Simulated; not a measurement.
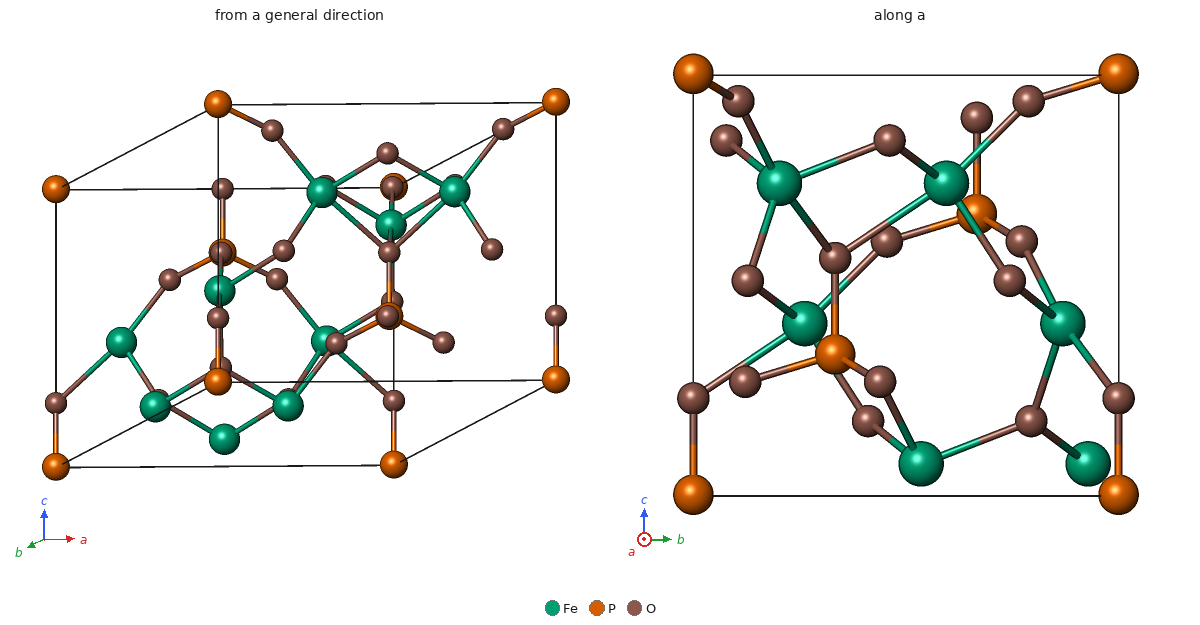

Drawn in the ball-and-stick manner and seen from a general direction and along the a axis. The edges of the conventional unit cell are marked.

The composition is Fe3PO7.

> Describe the coordination of Fe.

Five O in a distorted trigonal bipyramidal arrangement.

> Which atoms are bonded to P?

Each P has four O in a tetrahedral arrangement.

> How do the bonded atoms link up through the crystal?

The bonds build a three-dimensional framework.

The structure was taken from a structure as deposited in the Crystallography Open Database. Earlier steps of the study may have refined or changed the cell and positions. It was the input of a calculation with the program.

The run behind this (11 atoms in its input) took 40 s of wall time on 4 threads of Intel Xeon Platinum 8488C (Sapphire Rapids), with a peak memory of 1.1 GiB. The host was shared, and the program was a development build.
